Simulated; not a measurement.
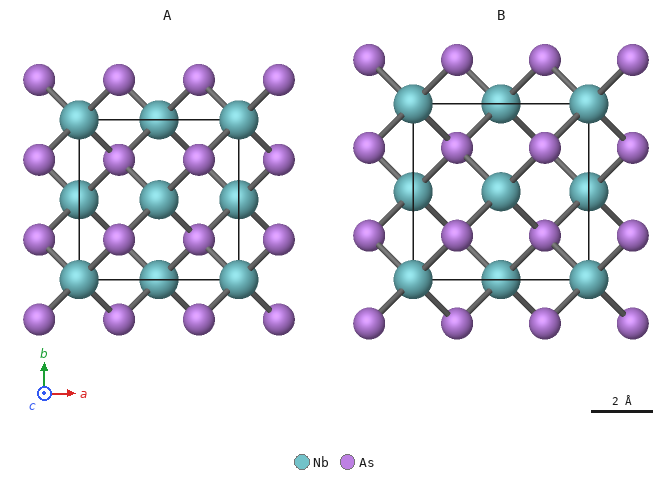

Two geometries of crystalline NbAs (built on the zinc blende_216 type) (coarse preliminary run), drawn at one scale. One is the start of a relaxation, the other its converged end. A ball-and-stick model of the conventional cell (4 times the calculation's cell), seen along the c axis. Lengths and directions refer to the drawn axes.

Method: DFT PBE, scalar-relativistic, plane waves, PAW. Settings: plane-wave cutoff 420 eV; k-point mesh 6 × 6 × 6; occupations gaussian; smearing width 0.1 eV; no spin polarisation; cell and atoms relaxed; force threshold 0.04 eV/Å; at most 70 steps.

### Which of the two is the end point?

Structure B is the relaxed one. Case: zinc blende type (F-43m, No. 216). The energy falls by 732 meV per atom in 4 accepted moves (5 points after the start). All forces vanish by symmetry, so only the cell relaxes. Pressure: 48.69 GPa at the start and 0.28 GPa at the end. At 1 point the geometry stayed and the basis and grid were re-selected for the new cell (energy shift of 4.0 meV per atom at most each time). The atoms keep their places relative to the cell (all moves are under 0.005 Å). Cell: a = b = c 5.280 → 5.808 Å (+10.0 %). Volume +33.1 %. Near-neighbour distances that change, for instance: As–Nb 2.286 → 2.515 Å. The space group stays F-43m (No. 216).

Cost: the PBE cell relaxation behind this (2 atoms in its input) took 7.2 s of wall time on one thread of Intel Xeon 6975P-C (Granite Rapids), with a peak memory of 0.36 GiB. Command: `dft run input.yaml --threads 1 --pin off --max-ram 2560MiB --backend cpu --events-out ev --progress --plain --runs-dir out`. The host was shared with other jobs. The program was a development build.
